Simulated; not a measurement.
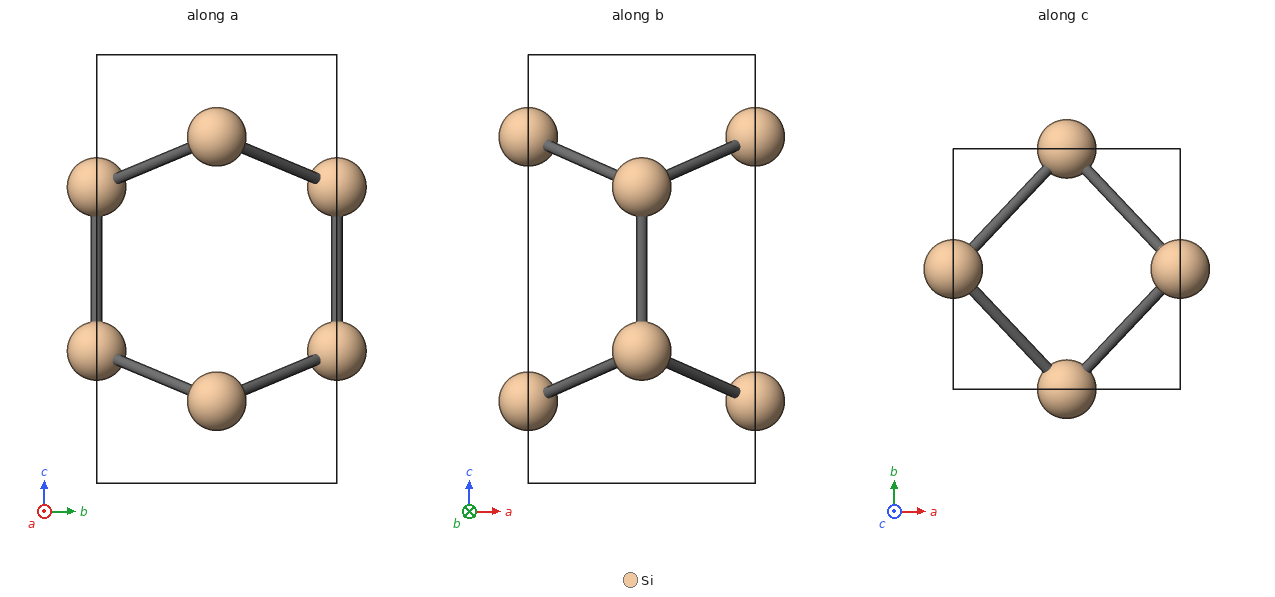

Crystal structure, ball-and-stick style, seen along the a axis, along the b axis and along the c axis. Lines trace the edges of the conventional unit cell.

Lattice parameters: a = 3.278 Å, b = 3.472 Å, c = 6.187 Å, α = 90.00°, β = 90.00°, γ = 90.00°. Put a along x and b in the xy plane.

From the views, write a POSCAR file, with free fractional coordinates to two decimals.

```
Si
1.0
     3.278    0.000    0.000
     0.000    3.472    0.000
     0.000    0.000    6.187
Si
4
Direct
  0.50 0.00 0.31
  0.00 0.50 0.19
  0.00 0.50 0.81
  0.50 0.00 0.69
```

The structure was taken from a structure type filled with this element by a generator (whether the element takes this form wasn't checked). Earlier steps of the study may have refined or changed the cell and positions. The program was used for an electronic-structure calculation on it.

The PBE single point behind this (4 atoms in its input) needed 6.5 s on one thread of Intel Xeon Platinum 8375C (Ice Lake), with a peak memory of 0.42 GiB. The host was shared with other jobs. The program was a development build.
